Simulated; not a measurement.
YbNi₂B₂C

```yaml
crystal:
  lattice:
    - [3.43533, 0.00000, 0.00000]
    - [0.00000, 3.43533, 0.00000]
    - [0.00000, 0.00000, 10.11787]
  atoms:
    - { symbol: C, position: [0.00000, 0.00000, 0.00000] }
    - { symbol: C, position: [0.50000, 0.50000, 0.50000] }
    - { symbol: B, position: [0.00000, 0.00000, 0.14250] }
    - { symbol: B, position: [0.50000, 0.50000, 0.64250] }
    - { symbol: B, position: [0.00000, 0.00000, 0.85750] }
    - { symbol: B, position: [0.50000, 0.50000, 0.35750] }
    - { symbol: Yb, position: [0.00000, 0.00000, 0.50000] }
    - { symbol: Yb, position: [0.50000, 0.50000, 0.00000] }
    - { symbol: Ni, position: [0.00000, 0.50000, 0.25000] }
    - { symbol: Ni, position: [0.50000, 0.00000, 0.75000] }
    - { symbol: Ni, position: [0.50000, 0.00000, 0.25000] }
    - { symbol: Ni, position: [0.00000, 0.50000, 0.75000] }
```

Space group I4/mmm; built by placing these elements on a known structure type; not relaxed (largest force 0.8 eV/Å); computed pressure about 13 GPa in this cell; computed without spin polarisation; no Hubbard U on the f states and no spin–orbit coupling.

Level of theory: DFT, PAW plane waves, r2SCAN.

> Predict the electron localisation function between the atoms.

B–C (1.44 Å): the ELF peaks at about 0.90 between the atoms.
Ni–B (2.03 Å): the ELF peaks at about 0.70 in the valence shell of B, 0.7 Å from its nucleus, and is about 0.35 at the midpoint.

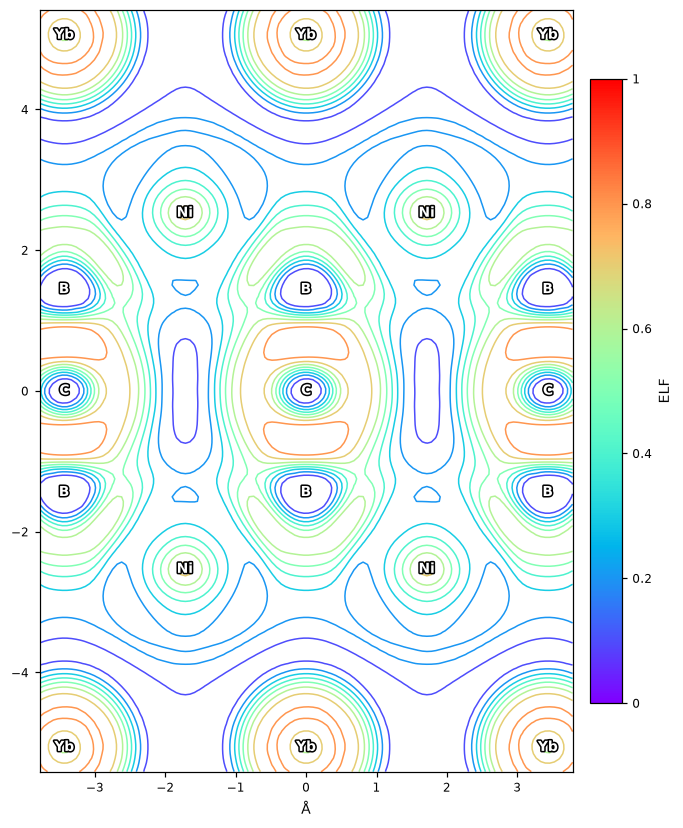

Computed electron localisation function on the (100) plane of the conventional cell. 

Run time: the run behind this (6 atoms in its input) took 2.5 min of wall time on one thread (processor not recorded). The program was a development build.
